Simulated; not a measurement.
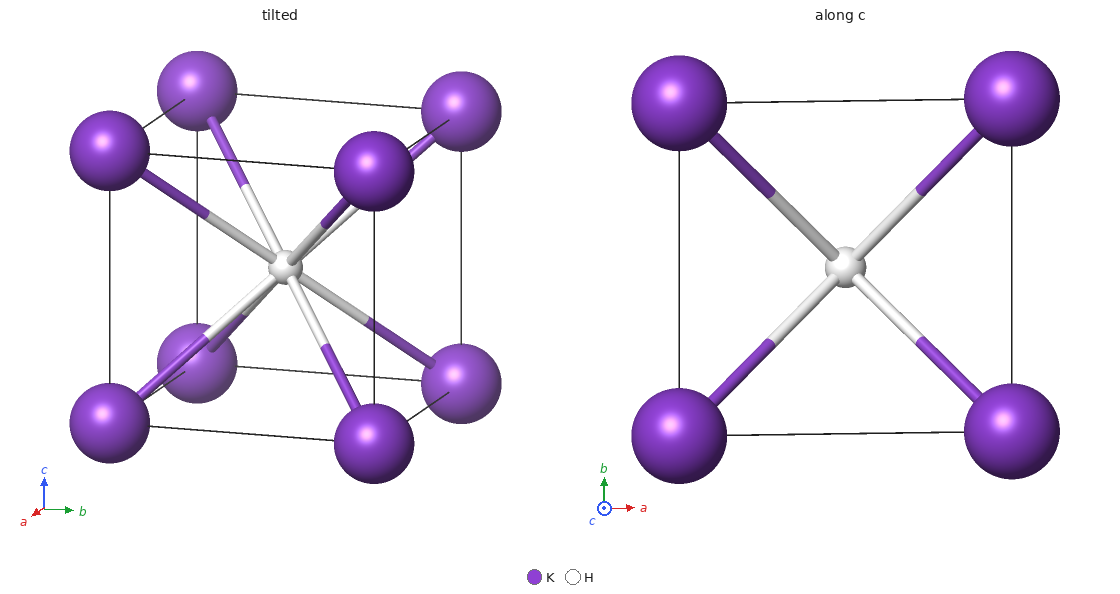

The figure gives a ball-and-stick picture of the atoms, viewed slightly off an axis and along the c axis. One unit cell is outlined, and atoms on its boundary appear in each equivalent place.

KH, a = 3.364 Å, b = 3.364 Å, c = 3.364 Å, α = 90.00°, β = 90.00°, γ = 89.20°. Strictly the space group is Cmmm (No. 65, within 0.01 Å). It is a distorted form of a primitive cubic structure, space group Pm-3m (No. 221) within 0.25 Å: caesium chloride (CsCl, B2) type. Its origin is a structure type filled with these elements by a generator (whether the compound takes this form wasn't checked). The cell was then strained or its atoms displaced on purpose. An electronic-structure calculation with the program was run on it.

This one geometry was computed with an electronic-structure code (DFT, plane waves, PAW) at three levels of theory: r2SCAN, PBE and HSE06. It was relaxed with r2SCAN and then strained.

How does the band gap change with the level of theory?

PBE: a gap of 2.25 eV, indirect; r2SCAN: a gap of 2.81 eV, indirect; HSE06: a gap of 3.20 eV, indirect.

Collect the results in a table.

| level | cutoff (eV) | k-mesh of the run's cell | gap (eV) | pressure (GPa) |
| --- | --- | --- | --- | --- |
| r2SCAN | 500 | 8×8×8 | 2.81 | 0.0 |
| PBE | 420 | 8×8×8 | 2.25 | 0.7 |
| HSE06 | 420 | 6×6×6 | 3.20 | 0.4 |

Gaps are taken on the k-mesh, the band path or extra points of each run.

Wall-clock times with 2 atoms in the input: PBE single point, 1.5 s; r2SCAN single point, 3.8 s; HSE06 single point, 37 s. They ran on 4 threads (processor not recorded). Launch command: `dft run input.yaml --threads 4 --pin off --max-ram 3686MiB --backend cpu --events-out ev --progress --plain --runs-dir out`. Each time covers all that its run computed. The program was a development build.
